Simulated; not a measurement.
```
Al N
1.0
     4.63377    0.00000    0.00000
    -2.31688    4.01296    0.00000
     0.00000    0.00000   12.31349
Al N
6 18
Direct
  0.33333 0.66667 0.16667
  0.00000 0.00000 0.50000
  0.66667 0.33333 0.83333
  0.00000 0.00000 0.00000
  0.66667 0.33333 0.33333
  0.33333 0.66667 0.66667
  0.29467 0.33333 0.08333
  0.96133 0.66667 0.41667
  0.62800 0.00000 0.75000
  0.66667 0.96133 0.08333
  0.33333 0.29467 0.41667
  0.00000 0.62800 0.75000
  0.03867 0.70533 0.08333
  0.70533 0.03867 0.41667
  0.37200 0.37200 0.75000
  0.37200 0.00000 0.25000
  0.03867 0.33333 0.58333
  0.70533 0.66667 0.91667
  0.00000 0.37200 0.25000
  0.66667 0.70533 0.58333
  0.33333 0.03867 0.91667
  0.62800 0.62800 0.25000
  0.29467 0.96133 0.58333
  0.96133 0.29467 0.91667
```

Space group R-3c; built by placing these elements on a known structure type; not relaxed (largest force 1.2 eV/Å); computed pressure about 34 GPa in this cell.

Computed with DFT, PAW plane waves, PBE.

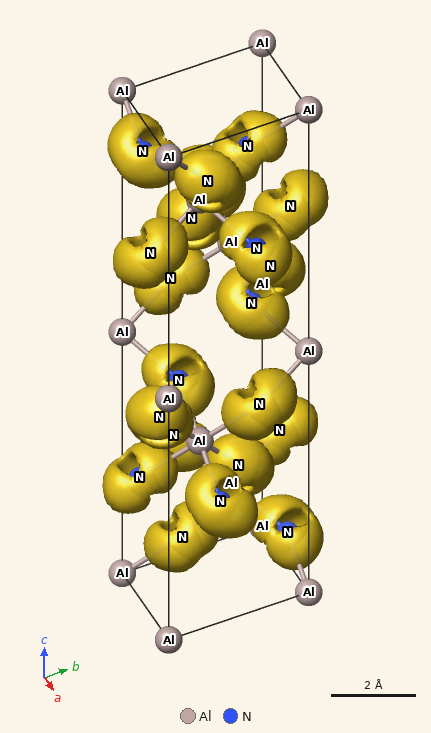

AlN$_{3}$. Isosurface of the ELF at 0.75 (yellow), seen at an oblique angle. Core shells are left out. Sticks mark near contacts.

### Identify the bonds, lone pairs and shells in this picture.

The surface consists of 18 regions on N in which the atom's valence shell and bonds are merged, counted in one cell of 24 atoms. Any copies at cell faces, edges or corners count once.

Values along some short contacts:
Al–N (1.79 Å): the ELF peaks at about 0.95 in the valence shell of N, 0.6 Å from its nucleus, and is about 0.85 at the midpoint.

### Does the calculation make it a metal, or give it a gap?

It is metallic or semimetallic at this level of theory: no gap opens.

Time and hardware: the run behind this (8 atoms in its input) needed 64 s of wall time on one thread (processor not recorded). The program was a development build.
